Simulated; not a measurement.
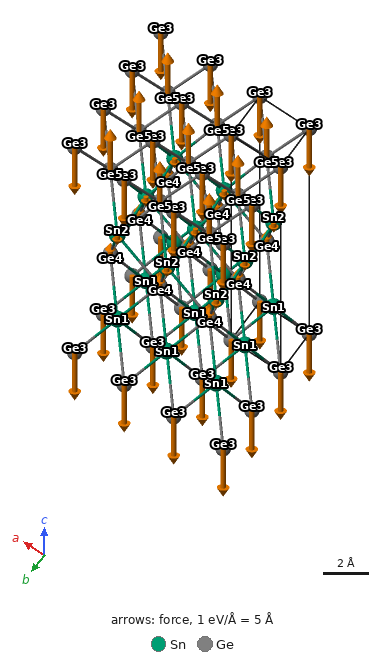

Starting geometry of crystalline Sn$_{2}$Ge$_{3}$ (a generated structure, set up in P3m1) (coarse preliminary run) with the computed forces as orange arrows. Style: ball-and-stick. Shown: the cell of the calculation, repeated 3 × 3 × 1 with one cell outlined, from a free direction.

Level of theory: DFT PBE, scalar-relativistic, plane waves, PAW.

The input:
```yaml
crystal:
  lattice:
    - [3.57718398, 0.0, 0.0]
    - [-1.78859199, 3.0979322, 0.0]
    - [0.0, 0.0, 10.86340011]
  atoms:
    - { symbol: Sn, position: [0.33333333, 0.66666667, 0.20472294] }
    - { symbol: Sn, position: [0.33333333, 0.66666667, 0.61416883] }
    - { symbol: Ge, position: [0.0, 0.0, 0.0] }
    - { symbol: Ge, position: [0.66666667, 0.33333333, 0.40944588] }
    - { symbol: Ge, position: [0.66666667, 0.33333333, 0.81889177] }
basis:
  ecutwfc: 420
kpoints:
  mp_grid: { grid: [6, 6, 2] }
hamiltonian:
  xc: pbe
scf:
  occupations: { method: gaussian, width: 0.1 }
  lower_state_search: "off"
output:
  forces: true
  stress: true
  eigenvalues: true
relax:
  adjacent_minimum: "off"
  f_tol: 0.04
  max_steps: 70
  cell: { stress_tol: 0.4 }
```

Run as
```bash
dft run input.yaml --threads 1 --pin off --max-ram 2560MiB --backend cpu --events-out ev --progress --plain --runs-dir out
```

### Is this structure relaxed? If not, where do the atoms go?

It isn't relaxed: the largest force vector, on Ge3, is 0.51 eV/Å. The atoms end up moving mostly along the starting forces (cosine between the two patterns 0.95). The largest move relative to the cell is that of Ge5, 0.24 Å along +c. By element the largest moves are Ge 0.24 Å, Sn 0.02 Å. The drawn cell changes as follows: a = b 3.577 → 4.048 Å (+13.2 %), c 10.863 → 8.531 Å (−21.5 %); the volume changes by +0.6 %. Among the contacts that change: Ge3–Ge5 2.852 → 2.585 Å, Sn1–Ge4 3.035 → 2.906 Å, Sn2–Ge5 3.035 → 3.083 Å, Sn1–Ge3 3.035 → 3.044 Å. Among the angles between lasting bonds that change: Ge5–Ge3–Ge5 77.7° → 103.1°, Sn1–Ge4–Sn2 94.2° → 73.1°, Sn1–Ge3–Ge5 105.0° → 85.8°. The space group stays P3m1 (No. 156). After 14 accepted moves (18 points after the start) the energy has fallen by 129 meV per atom. Largest force component: 0.51 eV/Å at the start, 0.009 eV/Å at the end. The pressure goes from −0.59 to 0.09 GPa. The line search rejected the trial steps at points 9, 11 of the run, counted from 0. At 2 points the geometry stayed and the basis and grid were re-selected for the new cell (energy shift of 4.6 meV per atom at most each time).

Timing: the PBE cell relaxation behind this (5 atoms in its input) took 2.5 min of wall time on one thread of Arm Neoverse V1, with a peak memory of 0.4 GiB. The host was shared with other jobs. The program was a development build.
